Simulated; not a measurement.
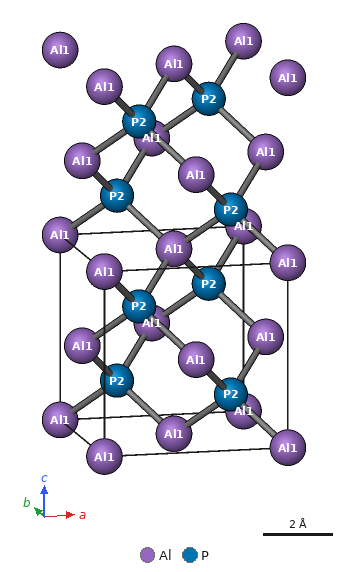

This is the input geometry for a relaxation of a crystal of AlP (built on the zincblende type). Style: ball-and-stick. Shown: the conventional cell (4 times the calculation's cell), repeated 1 × 1 × 2 with one cell outlined, slightly off an axis. Lengths and directions refer to the drawn axes.

Method: DFT, r2SCAN, plane waves, PAW.

The input:
```yaml
crystal:
  lattice:
    - [0.0, 2.753790655, 2.753790655]
    - [2.753790655, 0.0, 2.753790655]
    - [2.753790655, 2.753790655, 0.0]
  atoms:
    - { symbol: Al, position: [0.0, 0.0, 0.0] }
    - { symbol: P, position: [0.25, 0.25, 0.25] }
kpoints:
  mp_grid: { grid: [8, 8, 8] }
hamiltonian:
  xc: r2scan
scf:
  occupations: { method: fermi_dirac, width: 0.02 }
relax:
  f_tol: 0.005
  cell: {}
```

Launched with:
```bash
dft run input.yaml --threads 2 --pin off --max-ram 2211MiB --backend cpu --events-out ev --progress --plain --runs-dir out
```

> What does the optimiser find from here?

No atom moves by more than 0.005 Å relative to the cell. Cell: a = b = c 5.508 → 5.479 Å (−0.5 %). Volume −1.6 %. Among the contacts that change: Al1–P2 2.385 → 2.372 Å. The space group stays F-43m (No. 216). After 2 accepted moves (3 points after the start) the energy has fallen by 1.4 meV per atom. All forces vanish by symmetry, so only the cell relaxes. The pressure goes from −1.38 to 0.01 GPa. At 1 point the geometry stayed and the basis and grid were re-selected for the new cell (energy shift of less than 0.05 meV per atom at most each time).

Final geometry:

```
CELL_PARAMETERS angstrom
0.00000 2.73926 2.73926
2.73926 0.00000 2.73926
2.73926 2.73926 0.00000
ATOMIC_POSITIONS crystal
Al 0.00000 0.00000 0.00000
P 0.25000 0.25000 0.25000
```

Cost: the r2SCAN relaxation behind this (2 atoms in its input) took 5.5 s on 2 threads (processor not recorded). The program was a development build.
